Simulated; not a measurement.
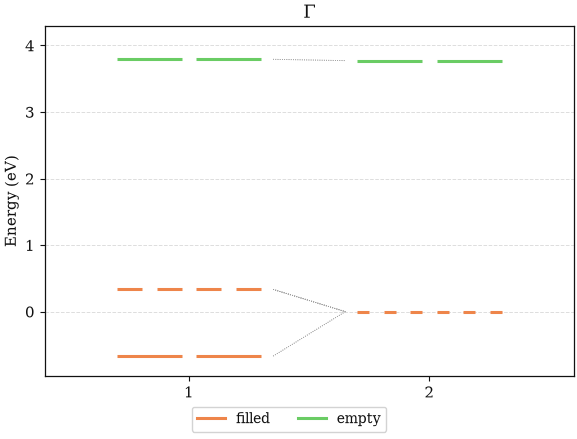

Levels at Γ, each bar one state with spin counted. Zero is the valence top without spin-orbit coupling, and the two sets are aligned on the mean of the six top valence states at Γ.

System: zincblende NaI, space group F-43m (No. 216), 2 atoms in the primitive cell, in a cell relaxed beforehand; cubic a = 7.163 Å. Run without spin-orbit coupling: PBE, all-electron LAPW, 10×10×10 k mesh, Fermi-Dirac smearing of 0.05 eV. Run with it: PBE, all-electron LAPW, 10×10×10 k mesh, Fermi-Dirac smearing of 0.05 eV. Neither carries moments.

Question: Which column includes spin-orbit coupling?

Answer: Column 1: it splits levels that are degenerate in column 2.

Question: How does spin-orbit coupling split the valence top at Γ?

Answer: The threefold valence top at Γ (six states with spin) splits into a fourfold level on top and a twofold one 1.00 eV below it, the split-off level.

Question: What happens to the direct gaps?

Answer: The vertical gap goes from 3.77 to 3.46 eV at Γ. A third of the splitting is 0.33 eV, which accounts for the change at Γ: the fourfold level rises by about that much.

Question: And the smallest gap over all k points computed?

Answer: It narrows from 3.77 eV (valence top at Γ, conduction bottom at Γ) to 3.46 eV.

LDA, GGA and most meta-GGA functionals understate gaps. The usual form of NaI is rocksalt.

Cost: of two timed runs behind this (inputs of 2 atoms), the shorter needed 15 s of wall time and the longer 46 s, on one thread (processor not recorded). The program was a development build.
